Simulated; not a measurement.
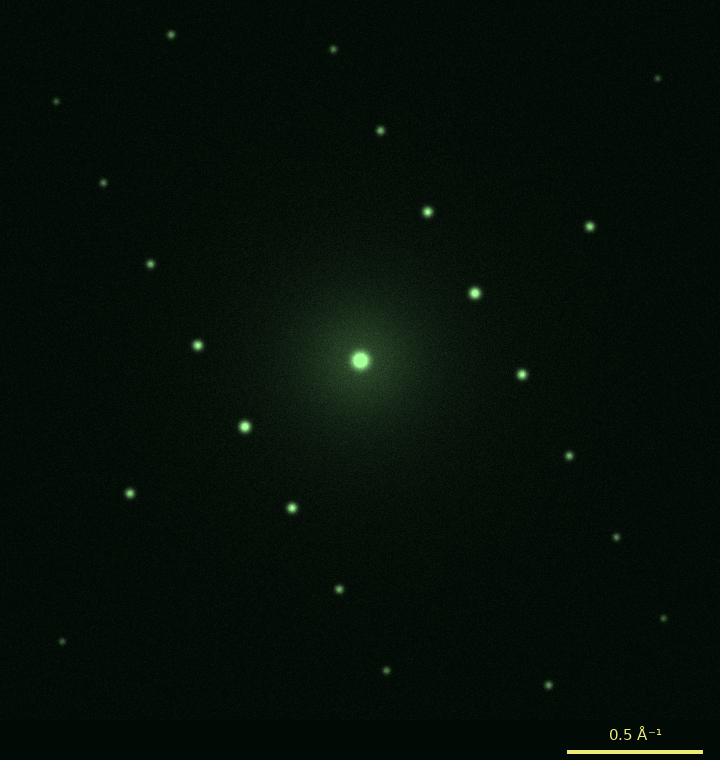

Computed electron diffraction pattern, 100 kV, single scattering only, B = 0.5 Å².

It belongs to Be, space group Pm-3n (No. 223), a = 4.048 Å. Structure: the geometry relaxed with DFT, RPBE, plane waves (420 eV) with PAW, scalar-relativistic; the starting structure was generated, so it need not be a known form of this composition.

**Which low-index zone axis gives this pattern?**

The spots form a rectangular net whose two shortest vectors correspond to d = 2.86 Å and 2.02 Å, 90.0° apart. They index as 1 -1 0 (itself too weak to see) and 0 0 2, so the zone axis is ±[110] (or an equivalent direction of <110>).

Time and hardware: the RPBE relaxation behind this (8 atoms in its input) needed 1.6 s of wall time on 4 threads of Arm Neoverse V1, with a peak memory of 0.34 GiB. The host was shared, and the program was a development build.
